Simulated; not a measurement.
System: Ni (space group P6_3/mmc).

Method: plane-wave DFT, scalar-relativistic PAW made under PBE with cores redone for the functional, no dispersion; the given relaxed cell is scaled uniformly, energy at zero smearing counts from the unscaled cell, pressure at the given Fermi-Dirac smearing is positive in compression. All runs: spin-polarised.

```
       setting    value
   wave cutoff   420 eV
smearing width  0.05 eV
```

Settings that differ: RPBE: k mesh 16×16×5; PBEsol: k mesh 17×17×5; V(given) differs: RPBE 11.24 Å³/atom, PBEsol 10.39 Å³/atom.

What does the calculation give for the energy change per atom against V/V(given), with one curve for each functional? The cases: RPBE; PBEsol.

The fitted equilibrium volumes, smallest first, are PBEsol 10.40, RPBE 11.22 Å³/atom. The fitted bulk moduli, smallest first, are RPBE 177, PBEsol 229 GPa.

RPBE:
```
V/V(given)  energy change per atom (meV)
      0.88                           111
      0.92                            44
      0.96                            10
      1.00                             0
      1.04                            10
      1.08                            36
      1.12                            73
```

PBEsol:
```
V/V(given)  energy change per atom (meV)
      0.88                           138
      0.92                            56
      0.96                            13
      1.00                             0
      1.04                            11
      1.08                            41
      1.12                            85
```

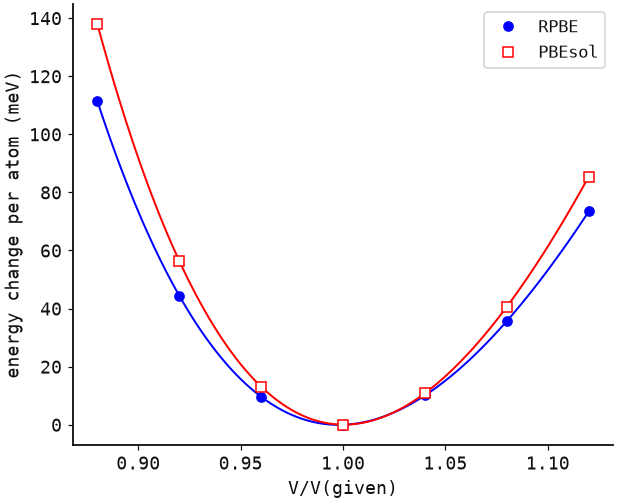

Keep in mind: search for a lower magnetic state is off.

Wall-clock times with 4 atoms in the input: RPBE equation of state (7 runs), 15 to 21 s each; PBEsol equation of state (7 runs), 14 to 23 s each. They ran on 2 threads (processor not recorded). Each time covers all that its run computed. The program was a development build.
